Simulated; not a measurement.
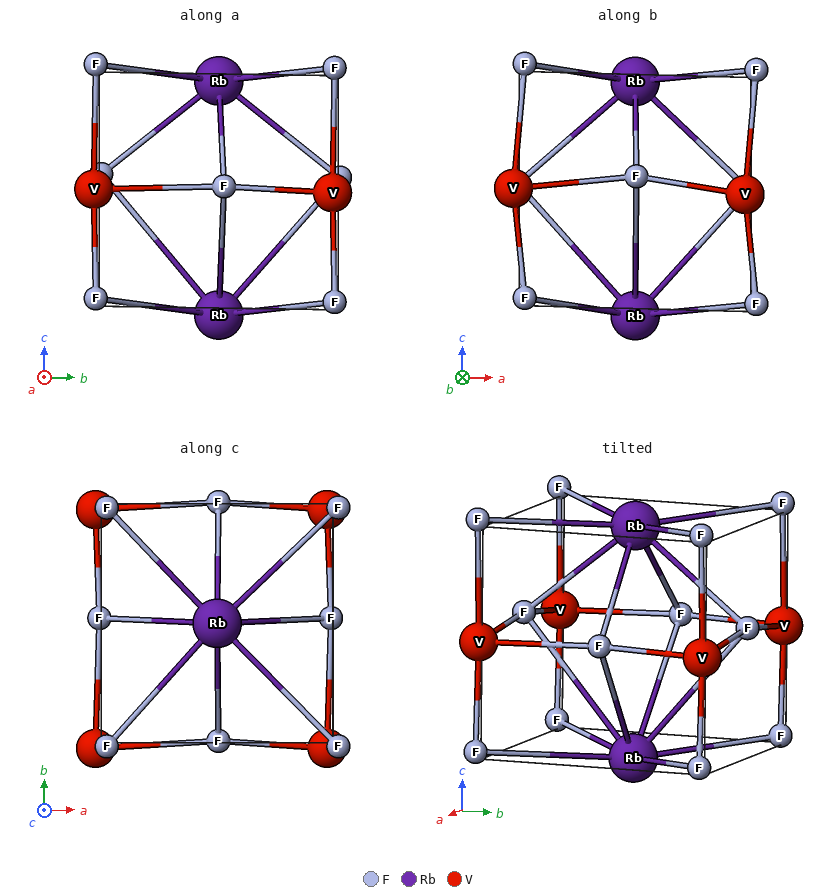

This ball-and-stick model is shown along the a axis, along the b axis, along the c axis and slightly off an axis. The parallelepiped is the unit cell.

Lattice parameters: a = 4.052 Å, b = 4.177 Å, c = 4.096 Å, α = 90.86°, β = 91.51°, γ = 89.96°. Put a along x and b in the xy plane.

Q: Express the structure as a POSCAR file, with free fractional coordinates to two decimals.

A:
```
F Rb V
1.0
     4.052    0.000    0.000
     0.003    4.177    0.000
    -0.108   -0.061    4.094
F Rb V
3 1 1
Direct
  0.02 0.98 0.03
  0.51 0.01 0.56
  0.99 0.52 0.52
  0.50 0.50 0.97
  0.97 0.98 0.50
```

The structure is a known structure type with the cell strained and the atoms shaken on purpose; no relaxation was done. It was run through an electronic-structure code as a DFT input.

At this level of theory the cell isn't at rest (compressed, at 11 GPa and force components up to 2.5 eV/Å), so its distances can differ from those at equilibrium, the more so the softer the solid.

The run behind this (5 atoms in its input) needed 1.8 min on one thread (processor not recorded). The program was a development build.
